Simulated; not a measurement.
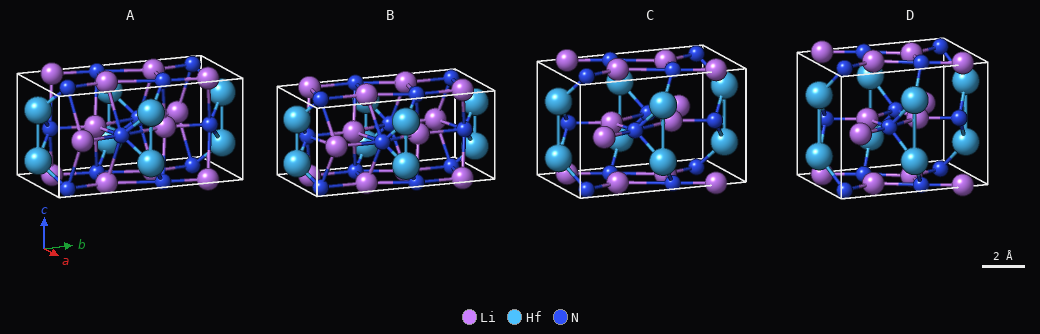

4 geometries from one relaxation of solid Li$_{2}$HfN$_{2}$ (built on the K2SiP2-72 type type), in shuffled order. The picture is a ball-and-stick view of the conventional cell (2 times the calculation's cell), seen slightly off an axis. Lengths and directions refer to the drawn axes.

The calculation used DFT, PBEsol, plane waves, PAW. Settings: plane-wave cutoff 420 eV; k-point mesh 6 × 6 × 6; occupations fermi dirac; smearing width 0.03 eV; no spin polarisation; cell and atoms relaxed; force threshold 0.01 eV/Å; at most 120 steps.

Question: Order the frames from highest to lowest energy.

Answer: B, A, C, D. They are steps 0, 3, 6, 20, at +3696 meV per atom, +511 meV per atom, +149 meV per atom relative to the last. After 17 accepted moves (20 points after the start) the energy has fallen by 3696 meV per atom. Largest force component: 22 eV/Å at the start, 0.0037 eV/Å at the end. Pressure: 173.31 GPa at the start and 0.00 GPa at the end. The SCF was repeated 3 times at an unchanged geometry on a basis and grid sized afresh for the cell, which shifted the energy by 96.7 meV per atom at most. The largest moves relative to the cell, 0.52 Å, are those of Li atoms. By element the largest moves are Li 0.52 Å, N 0.28 Å. Hf stays in place. Cell: a 4.897 → 5.430 Å (+10.9 %), b 9.256 → 7.624 Å (−17.6 %), c 4.344 → 6.014 Å (+38.4 %). Volume +26.5 %. Some distances before and after: Li–N 2.504 → 3.522 Å, Li–N 2.379 → 3.251 Å, Hf–Hf 2.172 → 3.007 Å, Li–Li 3.131 → 2.414 Å. Near contacts open: Li–N (2.38 → 3.25 Å). Among the angles between lasting bonds that change: N–Li–N 158.8° → 125.5°, Li–N–Hf 123.2° → 98.4°, Li–N–Li 79.6° → 104.0°. The space group stays Ibam (No. 72).

The PBEsol relaxation behind this (10 atoms in its input) needed 86 s (wall time) on 4 threads of Arm Neoverse V1, with a peak memory of 0.63 GiB. The command was `dft run input.yaml --threads 4 --pin off --max-ram 4608MiB --backend cpu --events-out ev --progress --plain --runs-dir out`. The host was shared, and the program was a development build.
